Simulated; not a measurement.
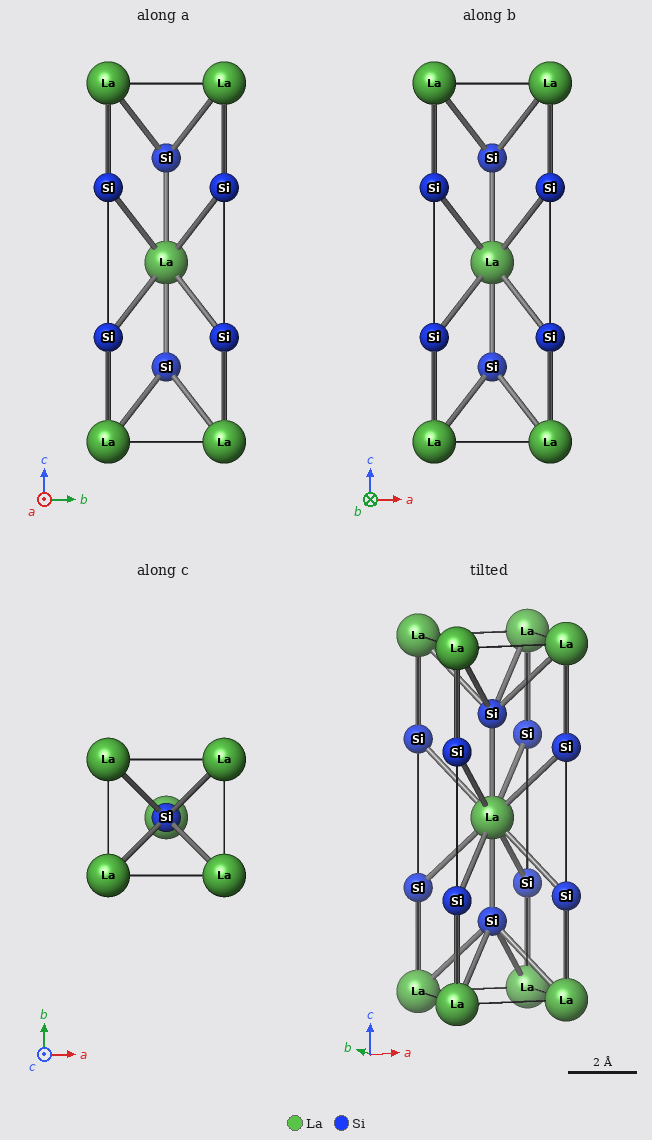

We look at a ball-and-stick model of the crystal along the a axis, along the b axis, along the c axis and slightly off an axis. Lines trace the edges of the conventional unit cell.

Lattice parameters: a = 3.4276 Å, b = 3.4276 Å, c = 10.5996 Å, α = 90.000°, β = 90.000°, γ = 90.000°.

Put the structure into a CIF with its space group and independent sites.

```cif
data_structure
_symmetry_space_group_name_H-M 'I 4/m m m'
_symmetry_Int_Tables_number 139
_cell_length_a 3.4276
_cell_length_b 3.4276
_cell_length_c 10.5996
_cell_angle_alpha 90.000
_cell_angle_beta 90.000
_cell_angle_gamma 90.000
_cell_volume 124.53
loop_
_atom_site_label
_atom_site_type_symbol
_atom_site_symmetry_multiplicity
_atom_site_Wyckoff_symbol
_atom_site_fract_x
_atom_site_fract_y
_atom_site_fract_z
_atom_site_occupancy
La1 La 2 a 0.0000 0.0000 0.0000 1
Si1 Si 4 e 0.0000 0.0000 0.2912 1
```

Provenance: a structure type filled with these elements by a generator (whether the compound takes this form wasn't checked). It was relaxed at fixed volume with the program, DFT PBEsol, scalar-relativistic, plane waves, PAW.

The PBEsol fixed-volume relaxation behind this (3 atoms in its input) took 4.8 s on 4 threads (processor not recorded). The program was a development build.
